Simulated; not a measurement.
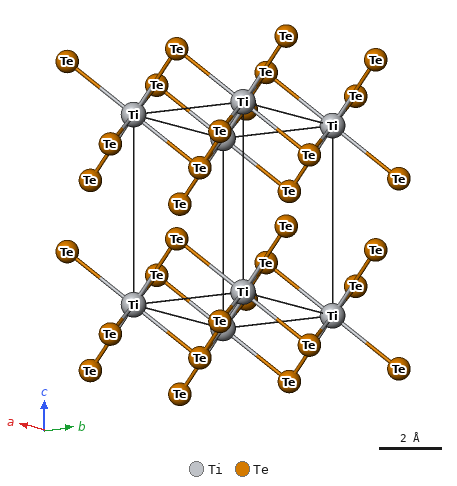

Structure drawing (ball-and-stick), viewed from a general direction. The wireframe shows the simulation cell. Periodic images bonded to atoms of the box are shown as well.

The input:
```yaml
crystal:
  lattice:
    - [3.7780184881, 0.0, 0.0]
    - [-1.8890092441, 3.2718599867, 0.0]
    - [0.0, 0.0, 6.494494129]
  atoms:
    - { symbol: Ti, position: [0.0, 0.0, 0.0] }
    - { symbol: Te, position: [0.3333333333, 0.6666666667, 0.260000878] }
    - { symbol: Te, position: [0.6666666667, 0.3333333333, 0.739999122] }
basis:
  ecutwfc: 500
  ecutrho_ratio: 4
kpoints:
  mp_grid: { grid: [8, 8, 4] }
  band_path:
    path:
      - [[0.0, 0.0, 0.0], [0.5, 0.0, 0.0], [0.33333333, 0.33333333, 0.0], [0.0, 0.0, 0.0], [0.0, 0.0, 0.5], [0.5, 0.0, 0.5], [0.33333333, 0.33333333, 0.5], [0.0, 0.0, 0.5]]
      - [[0.5, 0.0, 0.5], [0.5, 0.0, 0.0]]
      - [[0.33333333, 0.33333333, 0.5], [0.33333333, 0.33333333, 0.0]]
    npoints: 10
hamiltonian:
  xc: r2scan
scf:
  occupations: { method: gaussian, width: 0.05 }
output:
  forces: true
  stress: true
  eigenvalues: true
  populations: true
  eigenstates:
    nscf_kmesh: { grid: [14, 14, 8] }
    de_dk: true
    e_range: [-2.5, 2.5]
  write_density: true
  write_potential: true
  elf: true
  volumetric_format: npy
magnetization:
  noncollinear: true
  spin_orbit: true
```
Run as:
```sh
dft run input.yaml --threads 4 --pin off --max-ram 9216MiB --backend cpu --events-out ev --progress --plain --runs-dir out
```

Computed with an electronic-structure code, DFT r2SCAN, spin-orbit coupling, plane waves, PAW. Settings: a kinetic-energy cutoff of 500 eV, an 8×8×4 k-point mesh, Gaussian smearing of 0.05 eV, no moments seeded, so the run stays non-magnetic, spinor wavefunctions.

### Metal or not?

No gap: in this calculation bands cross the Fermi level.

### How far is the cell from zero pressure?

The computed pressure is 1.7 GPa (compressed: it would expand).

The initial geometry was a structure type known for this compound. Earlier steps of the study may have refined or changed the cell and positions. It was run through an electronic-structure code as a DFT input.

Run time: the r2SCAN single point with spin-orbit coupling behind this (3 atoms in its input) took 2.3 min of wall time on 4 threads of AMD EPYC (Zen 3), with a peak memory of 1.5 GiB. The host was shared with other jobs. The program was a development build.
